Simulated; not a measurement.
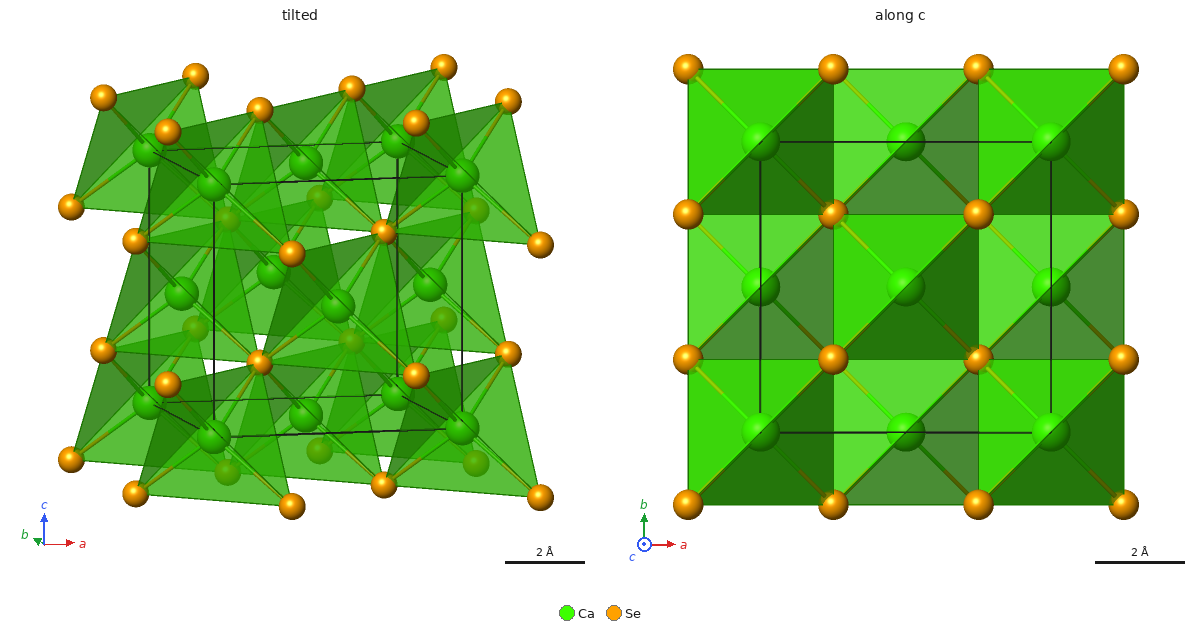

Polyhedral drawing of the structure, looking slightly off an axis and along the c axis. The drawn cell (a repeat of the simulation cell) is drawn as a box. Some neighbours outside the box are added.

CaSe, a = 6.559 Å, b = 6.559 Å, c = 6.521 Å, α = 90.00°, β = 90.00°, γ = 90.00°. Strictly the space group is I-4m2 (No. 119, within 0.01 Å). It is a distorted form of a face-centred cubic structure, space group F-43m (No. 216) within 0.25 Å: zinc blende (sphalerite type). Its origin is a structure type filled with these elements by a generator (whether the compound takes this form wasn't checked). The cell was then strained or its atoms displaced on purpose. A calculation with the program used it as input.

This one geometry was computed with an electronic-structure code (DFT, plane waves, PAW) at three levels of theory: HSE06, r2SCAN and PBE. It was relaxed with r2SCAN and then strained.

> How does the band gap change with the level of theory?

PBE: a gap of 3.22 eV, indirect; r2SCAN: a gap of 3.71 eV, indirect; HSE06: a gap of 4.11 eV, indirect.

> Collect the results in a table.

| level | cutoff (eV) | k-mesh of the run's cell | gap (eV) | pressure (GPa) |
| --- | --- | --- | --- | --- |
| HSE06 | 420 | 4×4×4 | 4.11 | 0.5 |
| r2SCAN | 500 | 6×6×6 | 3.71 | 0.2 |
| PBE | 420 | 6×6×6 | 3.22 | 0.6 |

Gaps are taken on the k-mesh, the band path or extra points of each run.

Wall-clock times with 2 atoms in the input: PBE single point, 1.1 s; r2SCAN single point, 2.9 s; HSE06 single point, 16 s. They ran on 4 threads (processor not recorded). Each time covers all that its run computed. The program was a development build.
